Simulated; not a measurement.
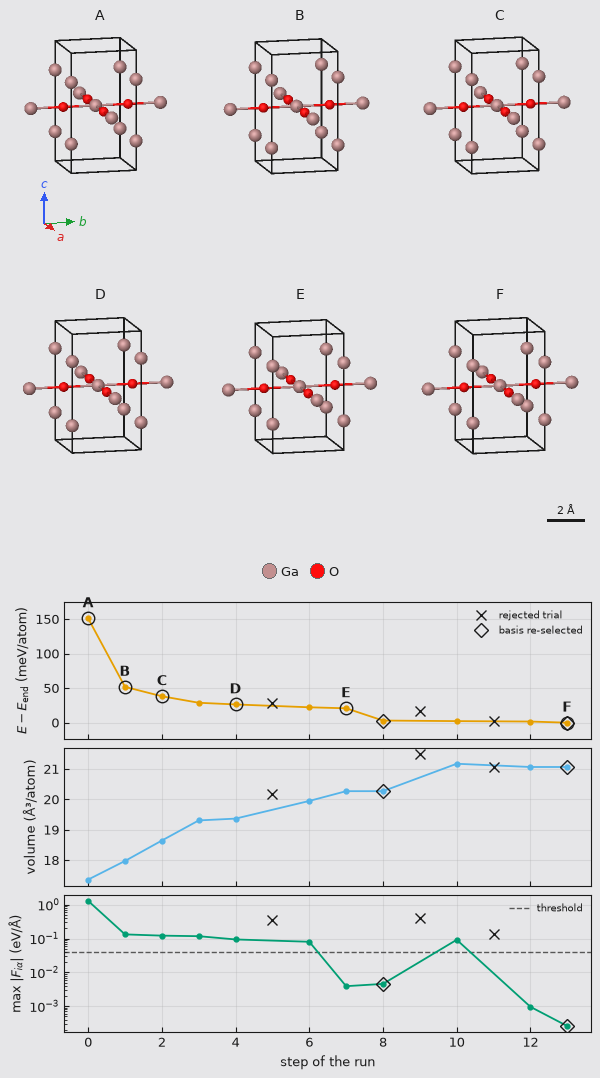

Frames of a relaxation of a crystal of Ga3O2 (a generated structure, set up in P4/mmm) (coarse preliminary run), marked on the history of the run. A ball-and-stick model of the cell of the calculation, seen slightly off an axis.

All numbers below come from DFT PBE, scalar-relativistic, plane waves, PAW. Set-up: plane-wave cutoff 420 eV; k-point mesh 6 × 6 × 4; occupations gaussian; smearing width 0.1 eV; no spin polarisation; cell and atoms relaxed; force threshold 0.04 eV/Å; at most 70 steps.

Describe the path.

The largest moves relative to the cell, 0.089 Å, are those of Ga atoms. O stays in place. The drawn cell changes as follows: a = b 3.618 → 4.009 Å (+10.8 %), c 6.633 → 6.555 Å (−1.2 %); the volume changes by +21.3 %. Among the contacts that change: Ga–O 1.809 → 2.004 Å. The space group stays P4/mmm (No. 123). The energy falls by 151 meV per atom in 8 accepted moves (13 points after the start). The largest force component goes from 1.3 to 0.00026 eV/Å. Pressure: 13.64 GPa at the start and 0.05 GPa at the end. The line search rejected the trial steps at points 5, 9, 11 of the run, counted from 0. At 2 points the geometry stayed and the basis and grid were re-selected for the new cell (energy shift of 17.7 meV per atom at most each time). Energy changes below include the shifts from bases selected anew. From step 0 to 1: Ga atoms move most (0.19 Å), volume +3.5 %, energy −99.2 meV per atom. From step 1 to 2: Ga atoms move most (0.03 Å), volume +3.7 %, energy −13.6 meV per atom. From step 2 to 4: Ga atoms move most (0.08 Å), volume +3.9 %, energy −11.9 meV per atom. From step 4 to 7: Ga atoms move most (0.14 Å), volume +4.7 %, energy −5.6 meV per atom. From step 7 to 13: Ga atoms move most (0.04 Å), volume +3.9 %, energy −20.8 meV per atom.

```
step  E − E(0), meV/atom  largest force component, eV/Å  pressure, GPa  volume, Å³/atom                      note
   0                0.00                         1.2955          13.64           17.362                          
   1              -99.24                         0.1323           4.71           17.975                          
   2             -112.86                         0.1215           2.35           18.647                          
   3             -122.28                         0.1170           0.04           19.309                          
   4             -124.72                         0.0938           0.50           19.369                          
   5             -123.21                         0.3533           0.54           20.178                  rejected
   6             -128.84                         0.0800          -0.09           19.950                          
   7             -130.31                         0.0039           0.17           20.272                          
   8             -148.05                         0.0046           1.34           20.272  same geometry, new basis
   9             -134.73                         0.4085           0.02           21.483                  rejected
  10             -148.87                         0.0916           0.13           21.175                          
  11             -148.49                         0.1370          -0.65           21.060                  rejected
  12             -149.47                         0.0010           0.03           21.068                          
  13             -151.14                         0.0003           0.05           21.068  same geometry, new basis
```

Timing: the PBE cell relaxation behind this (5 atoms in its input) needed 2.2 min (wall time) on one thread of Intel Xeon Platinum 8259CL (Skylake/Cascade Lake), with a peak memory of 0.44 GiB. The command was `dft run input.yaml --threads 1 --pin off --max-ram 2560MiB --backend cpu --events-out ev --progress --plain --runs-dir out`. The host was shared, so the time is rough. The program was a development build.
